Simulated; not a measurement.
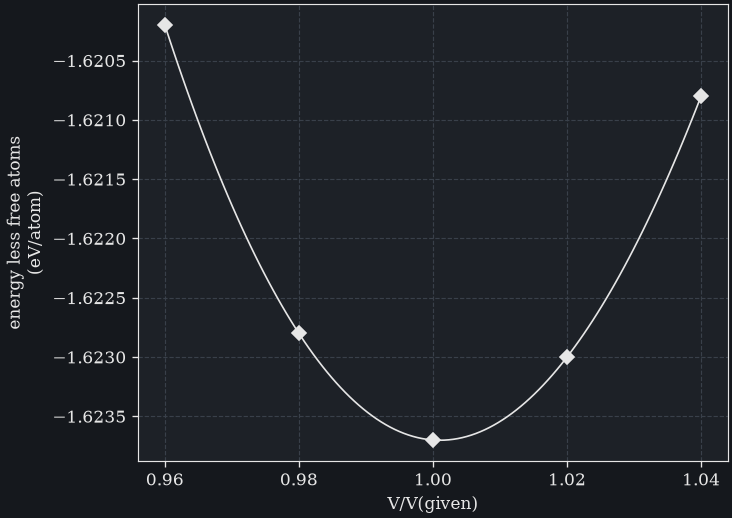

Plotted: energy less free atoms against V/V(given) for Sr, space group P6_3/mmc (No. 194).

Structure:
```cif
data_structure
_symmetry_space_group_name_H-M 'P 1'
_symmetry_Int_Tables_number 1
_cell_length_a 4.2696
_cell_length_b 4.2696
_cell_length_c 6.9987
_cell_angle_alpha 90.000
_cell_angle_beta 90.000
_cell_angle_gamma 120.000
_cell_volume 110.49
loop_
_atom_site_label
_atom_site_type_symbol
_atom_site_fract_x
_atom_site_fract_y
_atom_site_fract_z
_atom_site_occupancy
Sr1 Sr 0.33333 0.66667 0.25000 1
Sr2 Sr 0.66667 0.33333 0.75000 1
```

Method: periodic Kohn-Sham DFT of a crystal at fixed atoms, scaled to the stated factor times the given cell; pressure positive in compression, energy less spherical unpolarised free atoms. Level: PBE.

| setting | value |
| --- | --- |
| method | all-electron LAPW |
| relativity | scalar |
| k mesh | 11×11×6 |
| occupations | Fermi–Dirac |
| smearing width | 0.08 eV |
| basis error target | 1 (meV/atom) |
| nucleus | Gaussian |

V(given) is 55.25 Å³/atom.

From this curve and the settings, what does the calculation give for the pressure at the same points?

The pressure falls from 0.519 GPa at V/V(given) 0.96 to −0.418 GPa at 1.04, and changes sign near 1.00.

```
V/V(given)  pressure (GPa)
      0.96           0.519
      0.98           0.256
      1.00           0.013
      1.02          -0.211
      1.04          -0.418
```

Keep in mind: shape and atomic fractions are frozen while scaling, which makes layered, chain and framework solids too stiff.

Timing: 5 timed runs behind this (inputs of 2 atoms) needed 6.8 to 11 s of wall time each (median 8.2 s), on one thread (processor not recorded). The program was a development build.
